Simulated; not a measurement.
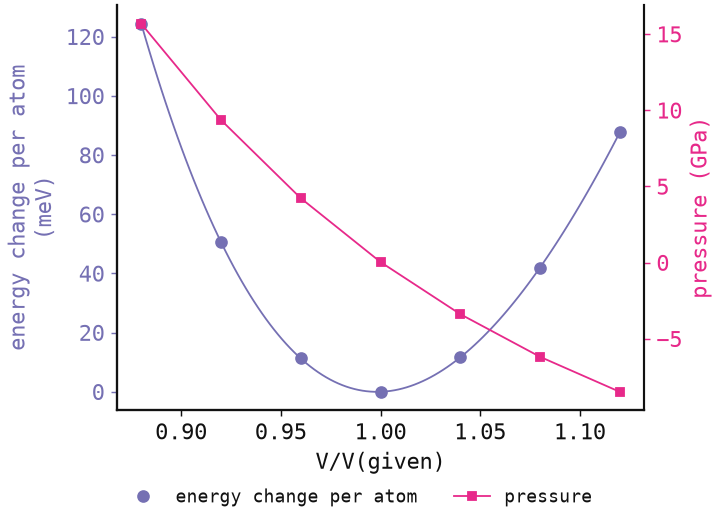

Plotted: energy change per atom and pressure against V/V(given) for Mo, space group Fd-3m (No. 227).

Structure:
```yaml
crystal:
  lattice:
    - [0.00000, 2.89490, 2.89490]
    - [2.89490, 0.00000, 2.89490]
    - [2.89490, 2.89490, 0.00000]
  atoms:
    - { symbol: Mo, position: [0.12500, 0.12500, 0.12500] }
    - { symbol: Mo, position: [0.87500, 0.87500, 0.87500] }
```

Computed with an electronic-structure code: plane-wave DFT, scalar-relativistic PAW made under PBE with cores redone for the functional, no dispersion; the given relaxed cell is scaled uniformly, energy at zero smearing counts from the unscaled cell, pressure at the given Fermi-Dirac smearing is positive in compression. Level: BLYP, no spin polarisation.

wave cutoff 420 eV; smearing width 0.1 eV; k mesh 11×11×11.

V(given) is 24.26 Å³/atom.

How stiff is the solid, and where is its volume at rest?

Answer. A third-order Birch–Murnaghan fit gives V0 = 24.22 Å³/atom, B0 = 94.8 GPa and B′ = 4.1.

What does the pressure do across the range?

Answer. It falls from 15.68 GPa at V/V(given) 0.88 to −8.48 GPa at 1.12, and changes sign near 1.00.

The computed values:

| V/V(given) | energy change per atom (meV) | pressure (GPa) |
| --- | --- | --- |
| 0.88 | 124 | 15.68 |
| 0.92 | 51 | 9.36 |
| 0.96 | 11 | 4.23 |
| 1.00 | 0 | 0.04 |
| 1.04 | 12 | −3.38 |
| 1.08 | 42 | −6.18 |
| 1.12 | 88 | −8.48 |

Time and hardware: 7 timed runs behind this (BLYP equation of state; inputs of 2 atoms) took 0.59 to 0.91 s of wall time each (median 0.69 s), on 2 threads of AMD EPYC 9R45 (Zen 5). Launch command: `dft run input.yaml --threads 2 --pin off --max-ram 5120MiB --backend cpu --events-out ev --progress --plain --runs-dir out`. The hosts were shared, and the program was a development build.
